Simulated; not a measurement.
Co

The calculation's input:

```
crystal:
  lattice:
    - [-2.8337757749, 2.4668300782, 1.1953633222]
    - [2.4668300782, -2.8337757749, 1.1953633222]
    - [2.0721153091, 2.0721153091, -1.8674250376]
  atoms:
    - { symbol: Co, position: [0.9890403338, 0.0109596662, 0.0] }
    - { symbol: Co, position: [0.7609596662, 0.2390403338, 0.5] }
hamiltonian:
  xc: lda
  pseudopotentials:
    kind: paw
    paw:
      Co: "pseudopotentials/Co.paw"
basis:
  ecutwfc: 420
  fft_grid_basis: typed
kpoints:
  mp_grid: { grid: [21, 21, 15], shift: [0, 0, 0] }
magnetization:
  spin_polarized: false
scf:
  occupations: { method: fermi_dirac, width: 0.1 }
  lower_state_search: "off"
output:
  stress: true
  write_density: true
  write_potential: true
  elf: true
  volumetric_format: npy
```

Below, planes, directions and counts refer to the conventional cell (a = 2.45 Å, b = 7.50 Å, c = 2.47 Å, α = 90.00°, β = 90.00°, γ = 90.00°).

Space group Cmcm (the run itself found C2/c); set up as Co, beta-Sn type; a generated structure, not necessarily the stable one; changed on purpose from its base cell (volume × 1.12); computed pressure about −25 GPa in this cell; computed without spin polarisation.

Method: DFT, LDA (PW92), plane waves (420 eV) with PAW, scalar-relativistic.

> What will maps of the valence pseudo-density and electron localisation function show?

Co–Co (2.45 Å): ρ at the midpoint is about 0.35 e/Å³; the ELF is about 0.25 at the midpoint; no shared electron pair shows on this line.

> Does the calculation give a band gap?

It is metallic or semimetallic at this level of theory: no gap opens.

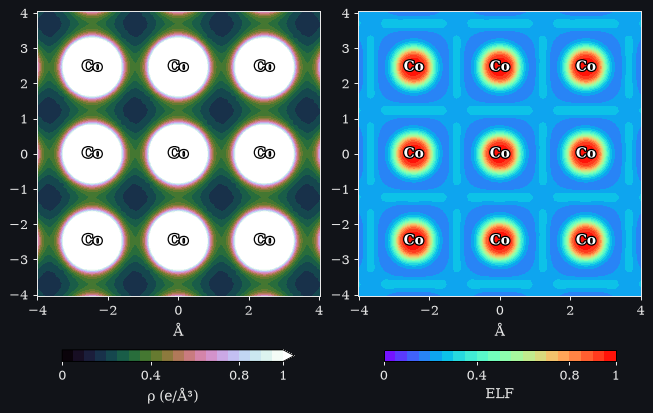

Computed valence pseudo-density and electron localisation function on the (010) plane of the conventional cell, in this order. 

The density is the valence pseudo-density of a PAW calculation; it isn't the true density close to the nuclei.

Run time: the run behind this (2 atoms in its input) needed 42 s (wall time) on 2 threads (processor not recorded). The program was a development build.
